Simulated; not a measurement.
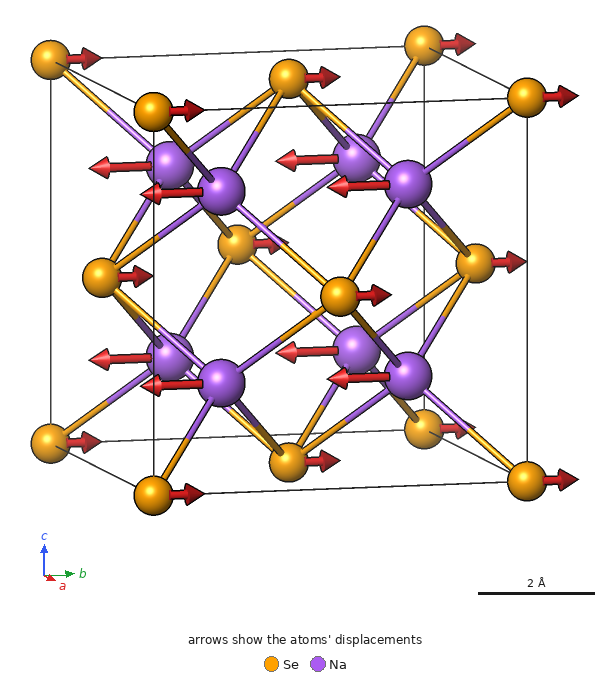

One vibrational mode of crystalline Na2Se (a generated structure) at a fixed volume at the zone centre. Displacements are drawn as red arrows; their common scale and sign are arbitrary. The picture is a ball-and-stick view of the conventional cell (4 times the calculation's cell), seen slightly off an axis. Lengths and directions refer to the drawn axes.

Theory: DFT PBE, scalar-relativistic, plane waves, PAW.

Input file:
```yaml
crystal:
  lattice:
    - [0.0, 3.3683, 3.3683]
    - [3.3683, 0.0, 3.3683]
    - [3.3683, 3.3683, 0.0]
  atoms:
    - { symbol: Se, position: [0.0, 0.0, 0.0] }
    - { symbol: Na, position: [0.25, 0.25, 0.25] }
    - { symbol: Na, position: [0.75, 0.75, 0.75] }
basis:
  ecutwfc: 420
kpoints:
  mp_grid: { grid: [8, 8, 8] }
hamiltonian:
  xc: pbe
scf:
  occupations: { method: fixed }
output:
  eigenvalues: true
phonons:
  method: dfpt
  dielectric: true
  rigid_motions: translations
  eigenvectors: true
```

Launched with:
```bash
dft run input.yaml --threads 1 --pin off --max-ram 1228MiB --backend cpu --events-out ev --progress --plain --runs-dir out
```

Frequencies are those without the non-analytic (LO–TO) term.

Give the symmetry, activity and frequency of this mode.

This is the T₁u mode (triply degenerate; one member of the set is drawn) at 166 cm⁻¹, the lowest optical level, infrared-active by symmetry. The Na sublattice moves against the Se sublattice, along b; the kinetic energy is shared as Na 63 %, Se 37 %. Its infrared intensity is 8.9 (D/Å)²/amu for the set. The value is the transverse one; the longitudinal partner lies at 221 cm⁻¹.

Time and hardware: the PBE phonon run behind this needed 3.9 min of wall time on one thread (processor not recorded). The program was a development build.
